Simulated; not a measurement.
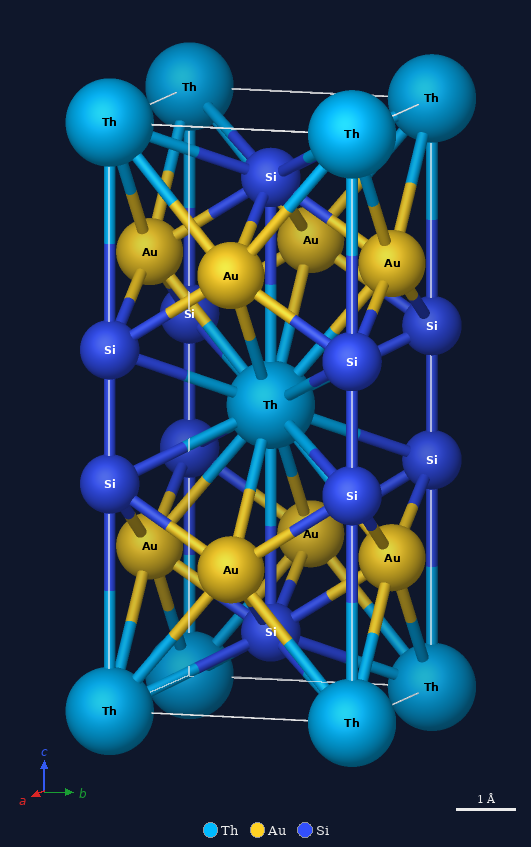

Ball-and-stick drawing of the structure, looking slightly off an axis. The parallelepiped is the conventional unit cell.

ThSi2Au2, ThCr₂Si₂ type, space group I4/mmm (No. 139), a = 4.364 Å, b = 4.364 Å, c = 10.176 Å, α = 90.00°, β = 90.00°, γ = 90.00°. Its origin is a structure type known for this compound. Earlier steps of the study may have refined or changed the cell and positions. A calculation with the program used it as input.

This one geometry was computed with an electronic-structure code (DFT, plane waves, PAW) at five levels of theory: r2SCAN, LDA, PBEsol, PBE and PBE with spin-orbit coupling.

### Which level gives the highest pressure at this volume, and what does that say about its equilibrium volume?

Highest: PBE (0.0 GPa), which points to the largest equilibrium volume. Lowest, with the smallest volume: LDA (-7.3 GPa). Levels within 0.5 GPa of each other can't be told apart.

### How does the band gap change with the level of theory?

All levels give a metal.

### Collect the results in a table.

| level | cutoff (eV) | k-mesh of the run's cell | gap (eV) | pressure (GPa) |
| --- | --- | --- | --- | --- |
| r2SCAN | 500 | 10×10×10 | metal | -1.7 |
| LDA | 420 | 10×10×10 | metal | -7.3 |
| PBEsol | 420 | 10×10×10 | metal | -4.8 |
| PBE | 420 | 10×10×10 | metal | 0.0 |
| PBE with spin-orbit coupling | 420 | 10×10×10 | metal | -0.8 |

Gaps are taken on the k-mesh, the band path or extra points of each run.

Wall-clock times with 5 atoms in the input: PBEsol single point, 5.2 s; LDA single point, 5.2 s; r2SCAN single point, 13 s; PBE single point, 30 s; PBE single point with spin-orbit coupling, 54 s. They ran on 4 threads of Arm Neoverse V2. The times give a sense of scale, and aren't a controlled comparison. The hosts were shared, and the program was a development build.
